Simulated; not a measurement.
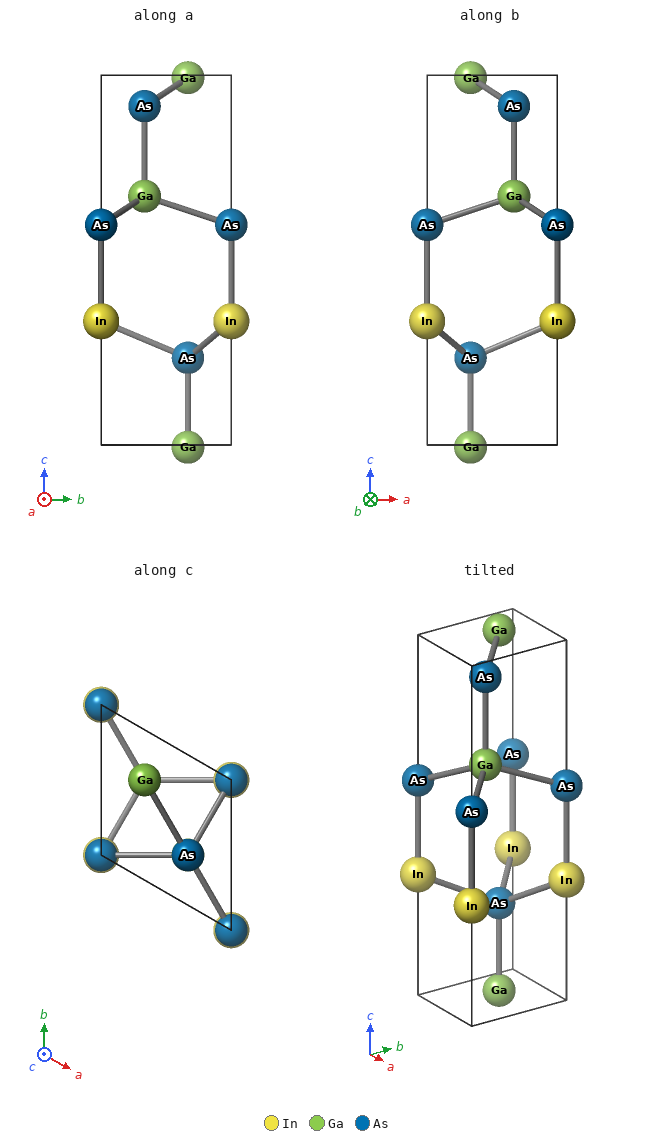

Drawn in the ball-and-stick manner and seen along the a axis, along the b axis, along the c axis and slightly off an axis. The conventional unit cell is drawn as a box.

Lattice parameters: a = 4.166 Å, b = 4.166 Å, c = 10.242 Å, α = 90.00°, β = 90.00°, γ = 120.00°. Put a along x and b in the xy plane.

Give the atomic positions as a POSCAR file, with free fractional coordinates to two decimals.

```
In Ga As
1.0
     4.166    0.000    0.000
    -2.083    3.608    0.000
     0.000    0.000   10.242
In Ga As
1 2 3
Direct
  0.00 0.00 0.33
  0.3333 0.6667 0.99
  0.6667 0.3333 0.67
  0.3333 0.6667 0.24
  0.00 0.00 0.60
  0.6667 0.3333 0.9166
```

The cell started as a structure type filled with these elements by a generator (whether the compound takes this form wasn't checked). The structure drawn was relaxed with DFT PBE, scalar-relativistic, plane waves, PAW.

The PBE cell relaxation behind this (6 atoms in its input) took 35 s of wall time on 4 threads of Arm Neoverse V2, with a peak memory of 0.76 GiB. The host was shared, and the program was a development build.
